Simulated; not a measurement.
## RhCl₃: 9 runs along one coordinate

System: RhCl₃ (Pm-3m, 4 atoms in the cell).
Method: DFT PBE, scalar-relativistic, plane waves, PAW, no spin polarisation.

The 9 runs differ only in the geometry, by an even scaling of the cell at fixed fractional positions. The structure was built on a prototype by a generator; it need not be a known phase.

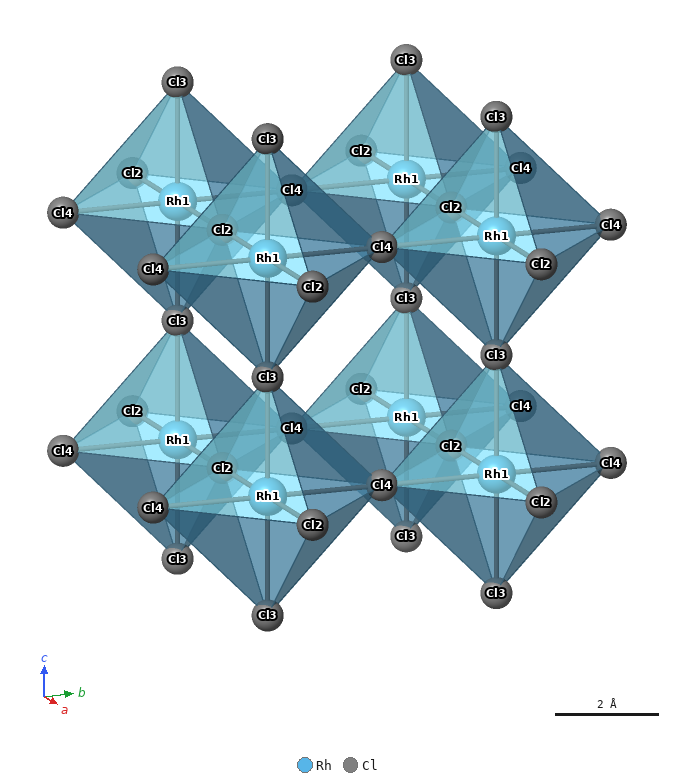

Figure 1. The structure of run 5 (polyhedral view of the cell of the calculation, seen slightly off an axis; polyhedra are completed across the faces of the cell; atoms are numbered from 1 in the order of the input). An atom can appear more than once, as a periodic image.

### Input of run 5
```yaml
crystal:
  lattice:
    - [4.8087439944, 0.0, 0.0]
    - [0.0, 4.8087439944, 0.0]
    - [0.0, 0.0, 4.8087439944]
  atoms:
    - { symbol: Rh, position: [0.0, 0.0, 0.0] }
    - { symbol: Cl, position: [0.5, 0.0, 0.0] }
    - { symbol: Cl, position: [0.0, 0.0, 0.5] }
    - { symbol: Cl, position: [0.0, 0.5, 0.0] }
basis:
  ecutwfc: 420
  ecutrho_ratio: 4
kpoints:
  mp_grid: { grid: [8, 8, 8] }
hamiltonian:
  xc: pbe
scf:
  occupations: { method: gaussian, width: 0.05 }
output:
  forces: true
  stress: true
  eigenvalues: true
```

Command:
```bash
dft run input.yaml --threads 2 --pin off --max-ram 2662MiB --backend cpu --events-out ev --progress --plain --runs-dir out
```

Lattice vectors (Å) and fractional positions of run 5:
```
   4.808744    0.000000    0.000000
   0.000000    4.808744    0.000000
   0.000000    0.000000    4.808744
Rh  0.000000  0.000000  0.000000
Cl  0.500000  0.000000  0.000000
Cl  0.000000  0.000000  0.500000
Cl  0.000000  0.500000  0.000000
```

Run 3 differs from it as follows:
```diff
-    - [4.8087439944, 0.0, 0.0]
-    - [0.0, 4.8087439944, 0.0]
-    - [0.0, 0.0, 4.8087439944]
+    - [4.7717795593, 0.0, 0.0]
+    - [0.0, 4.7717795593, 0.0]
+    - [0.0, 0.0, 4.7717795593]
```

### Results, with one run withheld

```csv
run,volume per atom (Å³),"free energy per atom, from the lowest run given (meV)",pressure (GPa)
1,26.164,7.62,2.33
2,26.709,1.83,1.10
3,27.163,?,?
4,27.254,0.00,0.00
5,27.799,1.71,−0.98
6,29.162,19.01,−2.99
7,29.458,24.86,−3.35
8,29.980,36.73,−3.93
9,30.322,45.50,−4.27
```

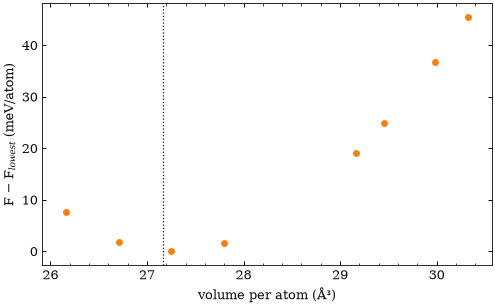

Figure 2. Free energy per atom of the runs given; the dotted line marks run 3.

Fit the runs given and predict run 3.

A cubic polynomial in V^(−2/3) (the Birch–Murnaghan form), fitted to the 8 runs given, misses them by at most 0.01 meV per atom. With x = V^(−2/3) − 0.10770 Å⁻², it reads F = 5.9897 − 4370.7 x + 7.8883e+05 x² + 3.1835e+06 x³ (meV per atom). At run 3 it gives 0.05 meV per atom, and the run itself gives 0.05. The slope of the fit gives a pressure −dF/dV of 0.17 GPa there, and the run prints 0.17 GPa. The fit has its minimum at 27.252 Å³ per atom, where V d²F/dV² gives 51.9 GPa: the bulk modulus at this level, since symmetry fixes the shape and the positions.

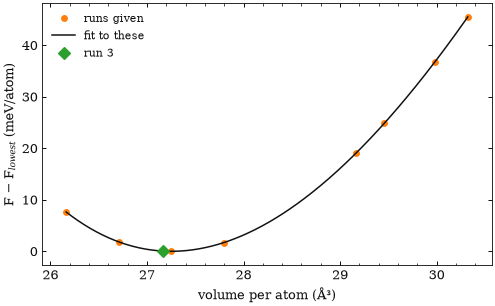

Figure 3. The fit and the withheld run.

### Output, shortened to warnings, some set-up lines, iterations and results (run 3)
```
Basis set: ecut = 420 eV, 2103 PW (Γ), exchange–correlation on 64×64×64 points (8 copies of the dense FFT grid, shifted against one another)
Symmetry: 48 space group operations
k-points: 35 of 512
Initial density: superposition of atomic densities (neutral atoms: chi_scale 0, normalization atom), corrected by the library's trained network
[...]
SCF iter   1: F=—  HF=-9642.121583 eV  |F-HF|=—  |Δ(HF+E_count)|=         —  Δρ=7.41e-3  dr2=9.35e-2  ethr=1.77e-3  ⟨swp⟩=6.5  Hψ=3945  notcnv=0
SCF iter   2: F=—  HF=-9642.118688 eV  |F-HF|=—  |Δ(HF+E_count)|=   2.90e-3  Δρ=6.57e-3  dr2=7.51e-2  ethr=2.46e-4  ⟨swp⟩=2.6  Hψ=1183  notcnv=0
SCF iter   3: F=—  HF=-9642.115793 eV  |F-HF|=—  |Δ(HF+E_count)|=   2.90e-3  Δρ=4.89e-3  dr2=5.06e-2  ethr=1.98e-4  ⟨swp⟩=1.0  Hψ=805  notcnv=0
SCF iter   4: F=—  HF=-9642.110855 eV  |F-HF|=—  |Δ(HF+E_count)|=   4.94e-3  Δρ=3.21e-3  dr2=1.68e-2  ethr=1.33e-4  ⟨swp⟩=2.1  Hψ=852  notcnv=0
SCF iter   5: F=—  HF=-9642.109007 eV  |F-HF|=—  |Δ(HF+E_count)|=   1.85e-3  Δρ=7.40e-4  dr2=1.23e-3  ethr=4.43e-5  ⟨swp⟩=2.3  Hψ=1061  notcnv=0
SCF iter   6: F=—  HF=-9642.108944 eV  |F-HF|=—  |Δ(HF+E_count)|=   6.37e-5  Δρ=2.37e-4  dr2=6.42e-5  ethr=3.25e-6  ⟨swp⟩=2.9  Hψ=1407  notcnv=0
SCF iter   7: F=—  HF=-9642.109010 eV  |F-HF|=—  |Δ(HF+E_count)|=   6.62e-5  Δρ=2.51e-5  dr2=6.69e-7  ethr=1.69e-7  ⟨swp⟩=2.1  Hψ=1407  notcnv=0
SCF iter   8: F=-9642.109011 eV  HF=-9642.109011 eV  |F-HF|=2.93e-8  |Δ(HF+E_count)|=   7.75e-7  Δρ=4.57e-6  dr2=1.52e-8  ethr=2.63e-10  ⟨swp⟩=7.2  Hψ=3929  notcnv=0
SCF 1 converged in 8 iterations: F = -9642.109011 eV  dr2 = 1.52e-8
SCF converged after 8 iterations
Free energy (F): -9642.109011 eV
Harris-Foulkes:  -9642.109011 eV  (|F-HF|=2.93e-8)
Internal energy: -9642.087278 eV  (E = F + TS)
E sigma→0 (E₀):  -9642.098144 eV
Entropy (-TS):   -0.021733 eV (-5.433 meV/atom)
Fermi energy:    2.668129 eV
--- Per-component energies (eV) ---
  E_band       = -476.307640
  E_kinetic    = 1052.652228
  E_local      = -4539.180717  (includes V_loc(G=0)·N_el)
  E_nonlocal   = 442.624274
  E_hartree    = 1734.741700
  E_xc         = -539.270114
  E_vxc        = -639.272182  (∫ρ·V_xc dr)
  E_paw        = -5565.381711  (= ΣΔE_a)
  E_vpaw       = -262.615785  (= ΣTr[D̂ρ^β])
  E_aug_tail   = 0.001170  (compensation charges beyond the density's cutoff)
  E_ewald      = -2228.274107
  E_smearing   = -0.021733  (= −TS)
  E_closure    = 0.000000  (closes the sum)
  Σ components = -9642.109011   (vs F -9642.109011, Δ=0.00e0)
--- Forces (eV/Å), atoms counted from 1 ---
  atom   1  Rh    -0.00000000     0.00000000     0.00000000
  atom   2  Cl     0.00000000    -0.00000000    -0.00000000
  atom   3  Cl     0.00000000    -0.00000000    -0.00000000
  atom   4  Cl     0.00000000     0.00000000     0.00000000
  max |Σ_I F_I| component: 2.16e-29 eV/Å
--- Stress (GPa, compression-positive) ---
        0.172077      -0.000000       0.000000
       -0.000000       0.172077      -0.000000
        0.000000       0.000000       0.172077
  P = ⅓ Tr σ = 0.1721 GPa (1.721 kbar)
```

Time and hardware: 9 timed runs behind this (PBE single point; inputs of 4 atoms) took 1.9 to 2.8 s of wall time each (median 2.3 s), on 2 threads of Arm Neoverse V2. The hosts were shared, and the program was a development build.
